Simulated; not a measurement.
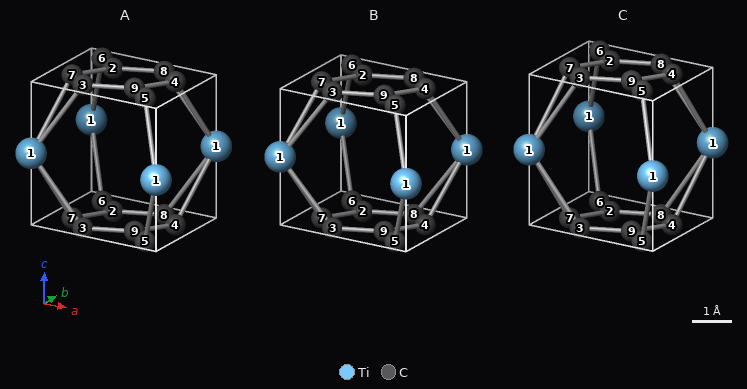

3 geometries from one relaxation of a crystal of TiC8 (a generated structure, set up in P6/mmm) (coarse preliminary run), in shuffled order. A ball-and-stick model of the cell of the calculation, seen slightly off an axis.

The calculation used DFT PBE+D3(BJ), scalar-relativistic, plane waves, PAW. Set-up: plane-wave cutoff 420 eV; k-point mesh 6 × 6 × 4; occupations gaussian; smearing width 0.1 eV; no spin polarisation; cell and atoms relaxed; force threshold 0.04 eV/Å; at most 70 steps.

**Order the frames from highest to lowest energy.**

C, A, B. They are steps 0, 1, 6, at +0.557 eV per cell of the calculation, +0.132 eV per cell of the calculation relative to the last. Over 4 accepted moves (6 points after the start) the energy falls by 0.557 eV per cell of the calculation. The largest force component goes from 0.61 to 0.00056 eV/Å. The pressure goes from 5.21 to −0.01 GPa. The SCF was repeated twice at an unchanged geometry on a basis and grid sized afresh for the cell, which shifted the energy by 6.2 meV per cell of the calculation at most. The largest moves relative to the cell, 0.013 Å, are those of C3, C4, C5, C6, C7 and C8. C8 goes along [−2 −1 0]. Ti stays in place. The drawn cell changes as follows: a = b 4.912 → 5.001 Å (+1.8 %), c 4.020 → 3.637 Å (−9.5 %); the volume changes by −6.2 %. Some distances before and after: Ti1–C3 2.460 → 2.330 Å, C3–C6 1.418 → 1.457 Å, C2–C6 1.418 → 1.430 Å. Among the angles between lasting bonds that change: Ti1–C8–Ti1 109.6° → 102.6°, Ti1–C8–C2 125.2° → 128.7°. The space group stays P6/mmm (No. 191).

Limits of the set-up: the k-point mesh may be coarse for a cell with partly filled bands.

The PBE+D3(BJ) cell relaxation behind this (9 atoms in its input) took 20 s of wall time on one thread of Intel Xeon Platinum 8375C (Ice Lake), with a peak memory of 0.41 GiB. Launch command: `dft run input.yaml --threads 1 --pin off --max-ram 2048MiB --backend cpu --events-out ev --progress --plain --runs-dir out`. The host was shared with other jobs. The program was a development build.
